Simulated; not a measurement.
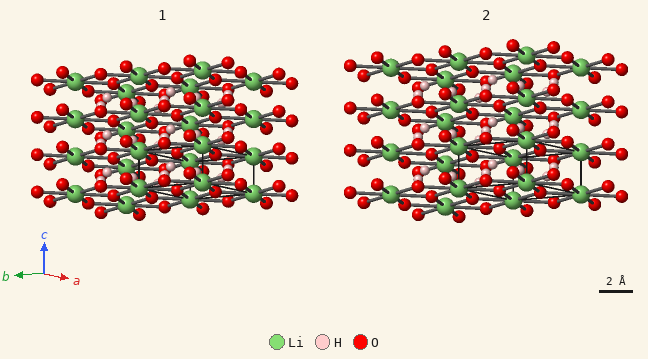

Two geometries of crystalline LiH3O2 (built on the ScCo3B2 type) (coarse preliminary run), drawn at one scale. One is the start of a relaxation, the other its converged end. The picture is a ball-and-stick view of the cell of the calculation, repeated 1 × 2 × 3 with one cell outlined, seen from a free direction.

All numbers below come from an electronic-structure code, DFT r2SCAN, scalar-relativistic, plane waves, PAW. Settings: plane-wave cutoff 500 eV; k-point mesh 6 × 6 × 6; occupations gaussian; smearing width 0.1 eV; no spin polarisation; cell and atoms relaxed; force threshold 0.04 eV/Å; at most 70 steps.

> Which one is relaxed?

Structure 1 is the relaxed one. Case: ScCo3B2 type (P6/mmm, No. 191). After 4 accepted moves (5 points after the start) the energy has fallen by 135 meV per atom. All forces vanish by symmetry, so only the cell relaxes. The pressure goes from −18.52 to −0.17 GPa. The SCF was repeated once at an unchanged geometry on a basis and grid sized afresh for the cell, which shifted the energy by 1.2 meV per atom at most. The atoms keep their places relative to the cell (all moves are under 0.005 Å). Cell: a = b 4.364 → 4.091 Å (−6.3 %), c 2.657 → 2.347 Å (−11.7 %). Volume −22.4 %. Some distances before and after: Li–Li 2.657 → 2.347 Å, Li–O 2.520 → 2.362 Å. The space group stays P6/mmm (No. 191). Cost: 22 s on 1 thread of Arm Neoverse V1, on a shared host, peak memory 0.4 GiB.

Limits of the set-up: the k-point mesh may be coarse for a cell with partly filled bands.
